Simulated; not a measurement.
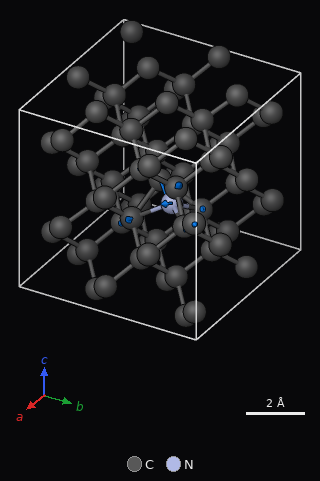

A relaxation of a defect cell of composition C$_{64}$N (cell charge −3). The starting structure is drawn; blue arrows show the displacements, magnified 2 times.

Style: ball-and-stick. Shown: the cell of the calculation (origin shifted), from a free direction.

Computed with DFT, PBEsol, PAW, plane waves. (plane-wave cutoff 420 eV; k-point mesh 1 × 1 × 1; mesh shifted by (0.25, 0.25, 0.25); no spin polarisation; atoms relaxed in a fixed cell; force threshold 0.03 eV/Å; at most 80 steps)

Q: Which element moves most?

A: Carbon: up to 0.54 Å, against 0.27 Å for nitrogen.

Q: What happened in the run?

A: The largest move is that of a C atom, 0.54 Å along [2 3 −2]. Largest moves by element: C 0.54 Å, N 0.27 Å. The cell doesn't change. Some distances before and after: C–C 1.723 → 2.237 Å, C–C 1.003 → 1.485 Å, C–N 1.746 → 2.139 Å, C–N 1.608 → 1.285 Å. Among the angles between lasting bonds that change: C–C–N 62.1° → 99.4°, C–C–C 91.5° → 118.7°, C–C–C 133.1° → 108.0°. Over 9 geometry steps the energy falls by 19.907 eV per cell of the calculation. Largest force component: 47 eV/Å at the start, 0.024 eV/Å at the end.

Limits of the set-up: the periodic images lie only 7.1 Å apart, so the values are limited by the cell's size; the cell is charged, on a uniform background, and energies carry no finite-size correction.

Time and hardware: the PBEsol relaxation behind this (65 atoms in its input) took 30 s of wall time on 7 threads of Arm Neoverse V2. Launch command: `dft run in.yaml --threads 7 --pin off --max-ram 13300MiB --runs-dir r --events-out ev --progress --plain`. The host was shared, and the program was a development build.
